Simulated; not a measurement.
BaSrTi₂O₆: band-structure calculation (part 1 of 2)

System: BaSrTi₂O₆ (10 atoms in the cell).
Method: DFT, HSE06, plane waves, PAW, no spin polarisation (unnamed code).

The structure was built on a prototype by a generator; it need not be a known phase. The geometry comes from this level: r2SCAN. Figures and captions count atoms from 1; the log counts them from 0 in places.

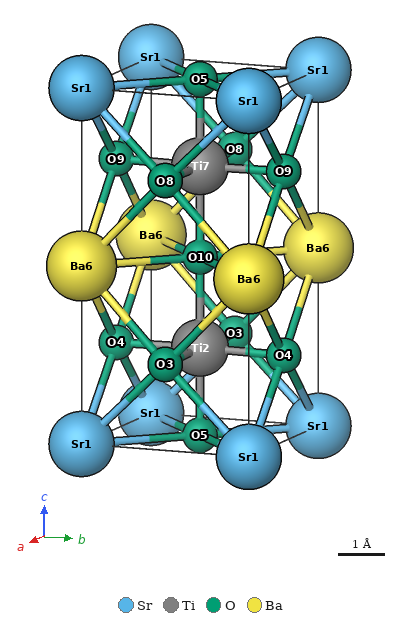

Fig. 1: The input geometry (ball-and-stick view of the cell of the calculation, seen slightly off an axis; atoms are numbered from 1 in the order of the input).

### Input
```yaml
crystal:
  lattice:
    - [3.9513020058, 0.0, 0.0]
    - [0.0, 3.9513020058, 0.0]
    - [0.0, 0.0, 7.8992839027]
  atoms:
    - { symbol: Sr, position: [0.0, 0.0, 0.0] }
    - { symbol: Ti, position: [0.5, 0.5, 0.2449527192] }
    - { symbol: O, position: [0.0, 0.5, 0.2416949458] }
    - { symbol: O, position: [0.5, 0.0, 0.2416949458] }
    - { symbol: O, position: [0.5, 0.5, 0.0] }
    - { symbol: Ba, position: [0.0, 0.0, 0.5] }
    - { symbol: Ti, position: [0.5, 0.5, 0.7550472808] }
    - { symbol: O, position: [0.0, 0.5, 0.7583050542] }
    - { symbol: O, position: [0.5, 0.0, 0.7583050542] }
    - { symbol: O, position: [0.5, 0.5, 0.5] }
kpoints:
  mp_grid: { grid: [4, 4, 2] }
  band_path:
    path:
      - [0.0, 0.0, 0.0]
      - [0.0, 0.5, 0.0]
      - [0.5, 0.5, 0.0]
      - [0.0, 0.0, 0.5]
      - [0.0, 0.5, 0.5]
      - [0.5, 0.5, 0.5]
    npoints: 1
hamiltonian:
  xc: hse06
scf:
  occupations: { method: fixed }
  n_extra_bands: 6
output:
  forces: true
  stress: true
  eigenvalues: true
```

### What the program printed
```
Warning: output.stress: scf.convergence.dr2_threshold = 1e-7 eV (the SCF's general default) is looser than the 1e-9 eV advised for a printed stress (1e-10 eV for each atom of the cell: 10). What an SCF threshold leaves in a stress goes as its square root, and in the free energy as the threshold itself, and one threshold admits the most on a small cell: of the crystals measured, under no hybrid functional and no lock of the moments, on runs that ended without the residual-converged pass, on stresses that held no estimate of that error, the worst erred by over 100 MPa in a component at 1e-7 eV an atom and by under 5 at 1e-10. Set scf.convergence.dr2_threshold to 1e-9 eV or tighter. The threshold is an SCF's pass mark: one that does not reach it within its budget of iterations ends unconverged, or closes short of it on a stop that the run arms, and scf.convergence.dr2_threshold's page says what that costs each kind of run
Warning: output.stress: scf.exx.energy_threshold = 1e-6 eV is looser than the 1e-7 eV advised for a stress under a hybrid functional (1e-8 eV for each atom of the cell: 10). Every SCF of the exchange loop can meet its threshold on dr2 while the loop round them stops early: no threshold on dr2 bounds what that leaves in the stress. Set scf.exx.energy_threshold to 1e-7 eV or tighter. The threshold is the loop's pass mark: a loop that does not reach it within its budget of cycles ends unconverged, and scf.exx.energy_threshold's page has the law
scf.n_extra_bands = 6 over 40 filled bands (N_el = 80.0): the run solves 46 bands
Engine: dft, x86_64-unknown-linux-gnu
Pseudopotentials: kind: paw
Pseudopotential: Sr, paw, valence charge 10, recommended cutoff 420 eV (normal), Sr.paw
Pseudopotential: Ti, paw, valence charge 12, recommended cutoff 420 eV (normal), Ti.paw
Pseudopotential: O, paw, valence charge 6, recommended cutoff 420 eV (normal), O.paw
Pseudopotential: Ba, paw, valence charge 10, recommended cutoff 420 eV (normal), Ba.paw
Functional definition: HSE06
  parameter a = 0.25
  parameter omega = 0.11/bohr
  exchange = pbe_x - a*pbe_x_sr(omega) + a*exact_x_sr(omega)
  correlation = pbe_c
davidson cushion auto → on  (no smearing: the cushion is to keep the highest requested band from converging to the state above it; pin scf.eigensolver.cushion to override)
Crystal: 10 atoms, lattice volume = 123.330 Å³
Basis set: ecut = 420 eV, 2435 PW (Γ), exchange–correlation on 54×54×108 points (8 copies of the dense FFT grid, shifted against one another)
Bands: 46, of which v1, the nominal top of the filled ones, is band 40 counted from 1 (39 counted from 0)
Symmetry: 16 space group operations
Space group: P4/mmm (ITA 123), of the structure as read, at distance tolerance 5.0e-5 Å
k-points: 12 of 32
Non-local potential: Sr, projectors of the file, l = 0: 3, l = 1: 2, l = 2: 2
Non-local potential: Ti, projectors of the file, l = 0: 3, l = 1: 2, l = 2: 3, l = 3: 1
Non-local potential: O, projectors of the file, l = 0: 2, l = 1: 2, l = 2: 1
Non-local potential: Ba, projectors of the file, l = 0: 3, l = 1: 2, l = 2: 2, l = 3: 2
PAW form: soft (Blöchl's): semilocal exchange-correlation on the pseudo side does not see the compensation charge
PAW frozen core: Sr, regenerated for the run's functional, and the local potential with it (the file was generated under x = pbe(κ = 0.804, μ = 0.2195149727645171), c = pbe(β = 0.06672455060314922))
PAW frozen core: Ti, regenerated for the run's functional, and the local potential with it (the file was generated under x = pbe(κ = 0.804, μ = 0.2195149727645171), c = pbe(β = 0.06672455060314922))
PAW frozen core: O, regenerated for the run's functional, and the local potential with it (the file was generated under x = pbe(κ = 0.804, μ = 0.2195149727645171), c = pbe(β = 0.06672455060314922))
PAW frozen core: Ba, regenerated for the run's functional, and the local potential with it (the file was generated under x = pbe(κ = 0.804, μ = 0.2195149727645171), c = pbe(β = 0.06672455060314922))
PAW one-centre angular grid: Sr, 110 points (default); XC on 64 Gauss nodes
PAW one-centre angular grid: Ti, 590 points (default); XC on 64 Gauss nodes
PAW one-centre angular grid: O, 110 points (default); XC on 96 Gauss nodes
PAW one-centre angular grid: Ba, 194 points (default); XC on 64 Gauss nodes
Initial density: superposition of atomic densities (neutral atoms: chi_scale 0, normalization atom), corrected by the library's trained network
Initial wavefunctions: pseudopotential atomic-orbital guess
Functional: x = pbe(κ = 0.804, μ = 0.2195149727645171), c = pbe(β = 0.06672455060314922), warm-up for x = pbe(κ = 0.804, μ = 0.2195149727645171) + 0.25 (exact − pbe) at short range (hse, ω = 0.20786987370883472 Å⁻¹), c = pbe(β = 0.06672455060314922); HSE06 as pw.x's `hse` composes it (authors' and Libxc's form: `xc: wpbeh`)
SCF iter   1: F=—  HF=-17913.987238 eV  |F-HF|=—  |Δ(HF+E_count)|=         —  Δρ=2.35e-3  dr2=6.06e-3  ethr=1.77e-3  ⟨swp⟩=7.1  Hψ=2702  notcnv=0
preconditioner: auto → none  [insulator: Δε(μ)=1.839 eV  Ē_g=10.978 eV  n_scr=38 (ndim 8)  ℏωp=26.3 eV  f_vac=0.000]
SCF iter   2: F=—  HF=-17913.997746 eV  |F-HF|=—  |Δ(HF+E_count)|=   1.05e-2  Δρ=3.14e-3  dr2=1.36e-2  ethr=7.57e-6  ⟨swp⟩=5.5  Hψ=2289  notcnv=0
iter 3 solved again at ethr=5.86e-7 eV; its pass at ethr=7.57e-6 eV (dr2=4.69e-4 eV) is discarded
SCF iter   3: F=—  HF=-17913.995383 eV  |F-HF|=—  |Δ(HF+E_count)|=   2.36e-3  Δρ=6.18e-4  dr2=4.77e-4  ethr=5.86e-7  ⟨swp⟩=4.1  Hψ=2817  notcnv=0
SCF iter   4: F=-17913.995419 eV  HF=-17913.995398 eV  |F-HF|=2.13e-5  |Δ(HF+E_count)|=   1.49e-5  Δρ=2.98e-4  dr2=6.28e-5  ethr=5.86e-7  ⟨swp⟩=4.1  Hψ=1538  notcnv=0
SCF 1 stopped early in 4 iterations: F = -17913.995419 eV  dr2 = 6.28e-5
  greatest PAW one-centre occupation: 0.999 electrons in one spin orbital (limit 2), on the Ti atom at site 6 (counted from 0), in its partial waves of l = 0
Initial density: handed on by an earlier stage of this run
Initial wavefunctions: those handed on with the density
Functional: x = pbe(κ = 0.804, μ = 0.2195149727645171) + 0.25 (exact − pbe) at short range (hse, ω = 0.20786987370883472 Å⁻¹), c = pbe(β = 0.06672455060314922); HSE06 as pw.x's `hse` composes it (authors' and Libxc's form: `xc: wpbeh`)
Exchange kernel: α = 0.2500, screened, ω = 0.2079 Å⁻¹, Wigner–Seitz truncation, v(0) = 1033.6457 eV·Å³, q-mesh 4×4×2, nearest image of the exchange supercell L = 15.80 Å, pair-density grid 24×24×40, without the augmentation charges, whose exchange is taken in its separable form by FFT convolution over the k-point mesh (sized by the pseudopotential files, 27×27×54 at the most), smooth part of the exact exchange by density-matrix convolution in up to 3.24 GiB of GPU memory as planned if the GPU has room (build and FFT work areas not counted)
Frozen-core exchange: fock
SCF iter   1: F=—  HF=-17919.912750 eV  |F-HF|=—  |Δ(HF+E_count)|=         —  Δρ=2.65e-2  dr2=1.31e0  ethr=7.85e-7  ⟨swp⟩=9.5  Hψ=3456  notcnv=0
preconditioner: auto → none  [insulator: Δε(μ)=4.103 eV  Ē_g=13.889 eV  n_scr=38 (ndim 8)  ℏωp=26.3 eV  f_vac=0.000]
SCF iter   2: F=—  HF=-17919.753134 eV  |F-HF|=—  |Δ(HF+E_count)|=   1.60e-1  Δρ=2.66e-2  dr2=9.34e-1  ethr=7.85e-7  ⟨swp⟩=8.1  Hψ=3328  notcnv=0
SCF iter   3: F=—  HF=-17919.560935 eV  |F-HF|=—  |Δ(HF+E_count)|=   1.92e-1  Δρ=3.86e-3  dr2=2.39e-2  ethr=7.85e-7  ⟨swp⟩=7.8  Hψ=2948  notcnv=0
SCF iter   4: F=—  HF=-17919.617115 eV  |F-HF|=—  |Δ(HF+E_count)|=   5.62e-2  Δρ=2.95e-3  dr2=1.50e-2  ethr=7.85e-7  ⟨swp⟩=5.3  Hψ=2307  notcnv=0
SCF iter   5: F=—  HF=-17919.613343 eV  |F-HF|=—  |Δ(HF+E_count)|=   3.77e-3  Δρ=7.41e-4  dr2=3.48e-4  ethr=7.85e-7  ⟨swp⟩=5.3  Hψ=2006  notcnv=0
SCF iter   6: F=—  HF=-17919.614095 eV  |F-HF|=—  |Δ(HF+E_count)|=   7.52e-4  Δρ=5.65e-4  dr2=4.66e-4  ethr=3.80e-7  ⟨swp⟩=4.0  Hψ=1786  notcnv=0
SCF iter   7: F=—  HF=-17919.614024 eV  |F-HF|=—  |Δ(HF+E_count)|=   7.13e-5  Δρ=3.15e-4  dr2=1.66e-4  ethr=3.80e-7  ⟨swp⟩=4.1  Hψ=1622  notcnv=0
SCF iter   8: F=-17919.613966 eV  HF=-17919.613989 eV  |F-HF|=2.26e-5  |Δ(HF+E_count)|=   3.49e-5  Δρ=1.17e-4  dr2=2.52e-5  ethr=2.06e-7  ⟨swp⟩=3.1  Hψ=1265  notcnv=0
SCF 2 stopped early in 8 iterations: F = -17919.613966 eV  dr2 = 2.52e-5
  Residual-converged pass: ⟨swp⟩=4.9  Hψ=2067  notcnv=0  max |occ|·‖R‖ = 6.6e-6 eV (tolerance 6.7e-6 eV)  dr2=2.29e-5  dr2_onsite=9.09e-7  max |Δocc| = 0.0e0
  greatest PAW one-centre occupation: 1.000 electrons in one spin orbital (limit 2), on the Ti atom at site 6 (counted from 0), in its partial waves of l = 0
hybrid outer 1: dexx = +6.580e-2 eV, tail = 2.30e-4 eV
Exchange kernel: α = 0.2500, screened, ω = 0.2079 Å⁻¹, Wigner–Seitz truncation, v(0) = 1033.6457 eV·Å³, q-mesh 4×4×2, nearest image of the exchange supercell L = 15.80 Å, pair-density grid 24×24×40, without the augmentation charges, whose exchange is taken in its separable form by FFT convolution over the k-point mesh (sized by the pseudopotential files, 27×27×54 at the most), smooth part of the exact exchange by density-matrix convolution in up to 3.24 GiB of GPU memory as planned if the GPU has room (build and FFT work areas not counted)
Frozen-core exchange: fock
SCF iter   1: F=—  HF=-17919.612642 eV  |F-HF|=—  |Δ(HF+E_count)|=         —  Δρ=1.29e-4  dr2=1.61e-5  ethr=1.44e-6  ⟨swp⟩=3.0  Hψ=1320  notcnv=0
preconditioner: auto → none  [insulator: Δε(μ)=3.262 eV  Ē_g=13.130 eV  n_scr=38 (ndim 8)  ℏωp=26.3 eV  f_vac=0.000]
SCF iter   2: F=—  HF=-17919.612640 eV  |F-HF|=—  |Δ(HF+E_count)|=   1.63e-6  Δρ=3.30e-5  dr2=1.76e-6  ethr=1.87e-8  ⟨swp⟩=4.6  Hψ=1801  notcnv=0
SCF iter   3: F=—  HF=-17919.612647 eV  |F-HF|=—  |Δ(HF+E_count)|=   6.69e-6  Δρ=3.88e-5  dr2=1.84e-6  ethr=1.38e-9  ⟨swp⟩=4.7  Hψ=1810  notcnv=0
SCF iter   4: F=—  HF=-17919.612646 eV  |F-HF|=—  |Δ(HF+E_count)|=   4.01e-7  Δρ=1.79e-5  dr2=3.99e-7  ethr=1.38e-9  ⟨swp⟩=4.0  Hψ=1597  notcnv=0
SCF iter   5: F=—  HF=-17919.612646 eV  |F-HF|=—  |Δ(HF+E_count)|=   1.05e-7  Δρ=3.27e-6  dr2=2.59e-8  ethr=4.69e-10  ⟨swp⟩=3.3  Hψ=1407  notcnv=0
SCF iter   6: F=—  HF=-17919.612646 eV  |F-HF|=—  |Δ(HF+E_count)|=   2.18e-7  Δρ=4.97e-6  dr2=1.72e-8  ethr=1.12e-11  ⟨swp⟩=5.3  Hψ=1989  notcnv=0
SCF iter   7: F=—  HF=-17919.612646 eV  |F-HF|=—  |Δ(HF+E_count)|=   5.13e-9  Δρ=1.71e-6  dr2=2.61e-9  ethr=1.12e-11  ⟨swp⟩=4.2  Hψ=1656  notcnv=0
SCF iter   8: F=—  HF=-17919.612646 eV  |F-HF|=—  |Δ(HF+E_count)|=  6.04e-10  Δρ=5.39e-7  dr2=3.54e-9  ethr=2.91e-12  ⟨swp⟩=3.8  Hψ=1508  notcnv=0
SCF iter   9: F=—  HF=-17919.612646 eV  |F-HF|=—  |Δ(HF+E_count)|=   1.90e-8  Δρ=1.66e-6  dr2=2.75e-9  ethr=1.85e-12 (applied; sched 1.00e-12)  ⟨swp⟩=5.4  Hψ=1813  notcnv=0
SCF iter  10: F=-17919.612646 eV  HF=-17919.612646 eV  |F-HF|=3.64e-11  |Δ(HF+E_count)|=  6.11e-10  Δρ=2.33e-7  dr2=4.86e-10  ethr=1.45e-12 (applied; sched 1.00e-12)  ⟨swp⟩=4.0  Hψ=1478  notcnv=0
SCF 3 converged in 10 iterations: F = -17919.612646 eV  dr2 = 4.86e-10
  Residual-converged pass: ⟨swp⟩=3.0  Hψ=1210  notcnv=0  max |occ|·‖R‖ = 9.8e-7 eV (tolerance 9.9e-7 eV)  dr2=4.84e-10  dr2_onsite=5.52e-12  max |Δocc| = 0.0e0
hybrid outer 2: dexx = +7.614e-6 eV, tail = 9.75e-8 eV, Δε = 3.84e-3 eV (about 8.81e-5 eV left of the loop's levels), ΔF = 6.22e-3 eV/Å (tail 8.07e-4)
Exchange kernel: α = 0.2500, screened, ω = 0.2079 Å⁻¹, Wigner–Seitz truncation, v(0) = 1033.6457 eV·Å³, q-mesh 4×4×2, nearest image of the exchange supercell L = 15.80 Å, pair-density grid 24×24×40, without the augmentation charges, whose exchange is taken in its separable form by FFT convolution over the k-point mesh (sized by the pseudopotential files, 27×27×54 at the most), smooth part of the exact exchange by density-matrix convolution in up to 3.24 GiB of GPU memory as planned if the GPU has room (build and FFT work areas not counted)
Frozen-core exchange: fock
SCF iter   1: F=—  HF=-17919.612646 eV  |F-HF|=—  |Δ(HF+E_count)|=         —  Δρ=3.70e-6  dr2=2.54e-8  ethr=6.09e-10  ⟨swp⟩=3.8  Hψ=1353  notcnv=0
preconditioner: auto → none  [insulator: Δε(μ)=3.259 eV  Ē_g=13.127 eV  n_scr=38 (ndim 8)  ℏωp=26.3 eV  f_vac=0.000]
SCF iter   2: F=—  HF=-17919.612646 eV  |F-HF|=—  |Δ(HF+E_count)|=   5.38e-9  Δρ=1.20e-6  dr2=3.15e-9  ethr=2.61e-11  ⟨swp⟩=4.2  Hψ=1429  notcnv=0
SCF iter   3: F=-17919.612646 eV  HF=-17919.612646 eV  |F-HF|=1.24e-9  |Δ(HF+E_count)|=   1.02e-8  Δρ=1.09e-6  dr2=1.65e-9  ethr=1.80e-12 (applied; sched 1.00e-12)  ⟨swp⟩=5.1  Hψ=1798  notcnv=0
SCF 4 converged in 3 iterations: F = -17919.612646 eV  dr2 = 1.65e-9
  Residual-converged pass: ⟨swp⟩=2.8  Hψ=1161  notcnv=0  max |occ|·‖R‖ = 1.1e-6 eV (tolerance 1.1e-6 eV)  dr2=1.65e-9  dr2_onsite=1.22e-10  max |Δocc| = 0.0e0
```

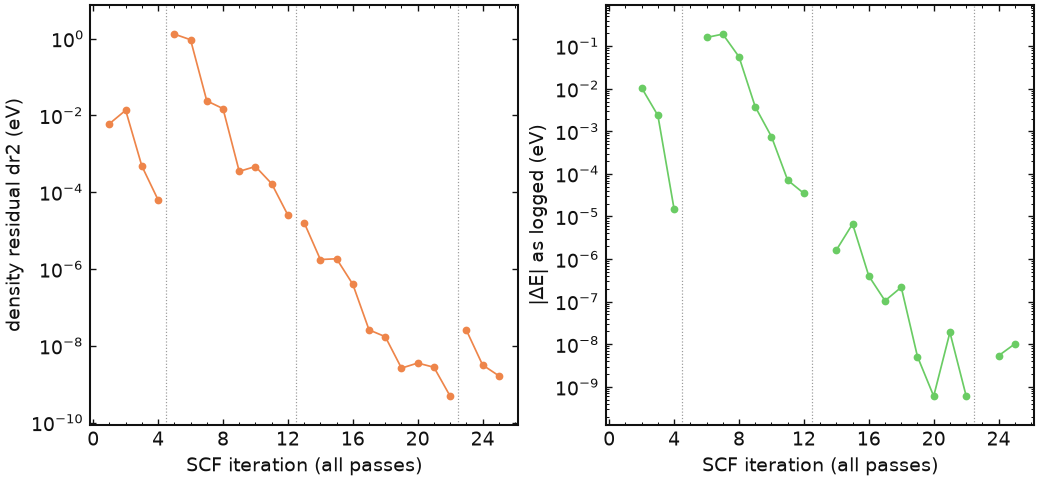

Fig. 2: Convergence of the self-consistent field: density residual dr2 and size of the energy change against the SCF iteration. The run starts with a semilocal functional; after that each stretch between dotted lines is one SCF of the hybrid functional between two exact rebuilds of the exchange operator by the outer loop. Early passes are stopped at a loose threshold. The passes take 4, 8, 10 and 3 iterations.

Run time: the HSE06 single point behind this (10 atoms in its input) took 35 s of wall time on one NVIDIA H100 GPU, with 2 threads of AMD EPYC 7R13 (Zen 3). The host was shared, and the unnamed code was a development build.
